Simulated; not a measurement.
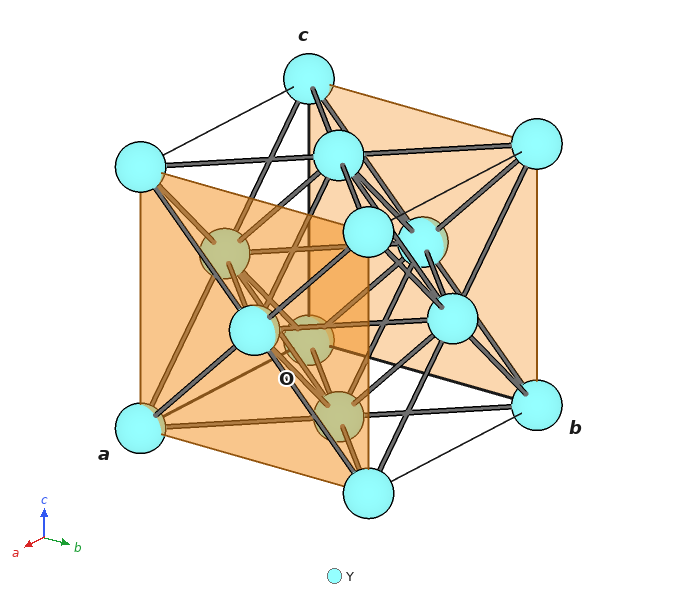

For Y, coordinates from a relaxation with the program, DFT PBE, scalar-relativistic, plane waves, PAW; the starting structure was generated, so it need not be a known form of this composition: every member of one family of equally spaced planes, hx + ky + lz = a whole number, that cuts the unit cell is shaded (one member passes through the origin O). Symmetry computed with spglib at a tolerance of 0.002 Å; standard conventional cell.

a = 5.062 Å, b = 5.062 Å, c = 5.062 Å, α = 90.00°, β = 90.00°, γ = 90.00°.

Which (hkl) family is drawn?

(1 0 0); the opposite sign names the same planes. The member next to the origin meets the axes a at 1, b never, c never.

What is the spacing?

d = 5.062 Å.

Which atoms of the cell lie in these planes (within 0.03 Å)?

2 of the 4 Y.

The space group is Fm-3m (No. 225). How many reflections hkl are equivalent to this one (itself included), and does it occur?

6 reflections are equivalent in the Laue class m-3m. The reflection is systematically absent, by the centring.

Time and hardware: the PBE cell relaxation behind this took 5 s (wall time) on one thread (processor not recorded). The program was a development build.
